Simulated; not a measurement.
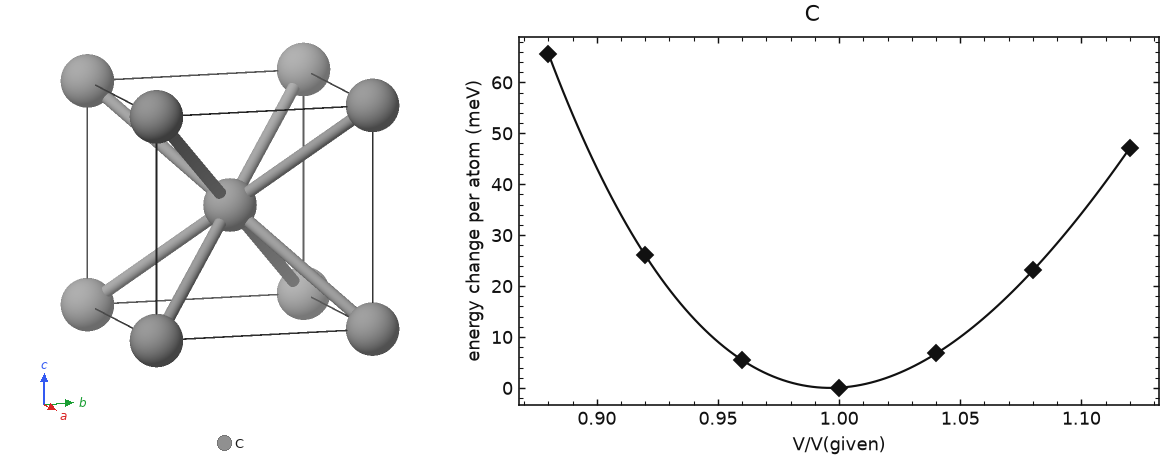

Plotted: energy change per atom against V/V(given) for C, space group Im-3m (No. 229). The conventional cell is drawn beside the plot.

Cell as given: a = 2.068 Å, b = 2.068 Å, c = 2.068 Å, α = 109.47°, β = 109.47°, γ = 109.47°; 1 atom.

Computed with an electronic-structure code: plane-wave DFT, scalar-relativistic PAW made under PBE with cores redone for the functional, no dispersion; the given relaxed cell is scaled uniformly, energy at zero smearing counts from the unscaled cell, pressure at the given Fermi-Dirac smearing is positive in compression. Level: r2SCAN, no spin polarisation.

- wave cutoff: 500 eV
- smearing width: 0.1 eV
- k mesh: 21×21×21

V(given) is 6.81 Å³/atom.

> What equilibrium volume and bulk modulus follow from the curve?

A third-order Birch–Murnaghan fit gives V0 = 6.78 Å³/atom, B0 = 180 GPa and B′ = 4.6.

The computed values:

```
V/V(given)  energy change per atom (meV)
      0.88                         65.62
      0.92                         26.10
      0.96                          5.43
      1.00                          0.00
      1.04                          6.78
      1.08                         23.07
      1.12                         47.08
```

Time and hardware: 7 timed runs behind this (r2SCAN equation of state) took 2.9 to 5.8 s of wall time each (median 3.8 s), on one thread of Intel Xeon Platinum 8259CL (Skylake/Cascade Lake). Launch command: `dft run input.yaml --threads 1 --pin off --max-ram 3584MiB --backend cpu --events-out ev --progress --plain --runs-dir out`. The hosts were shared, so the times are rough. The program was a development build.
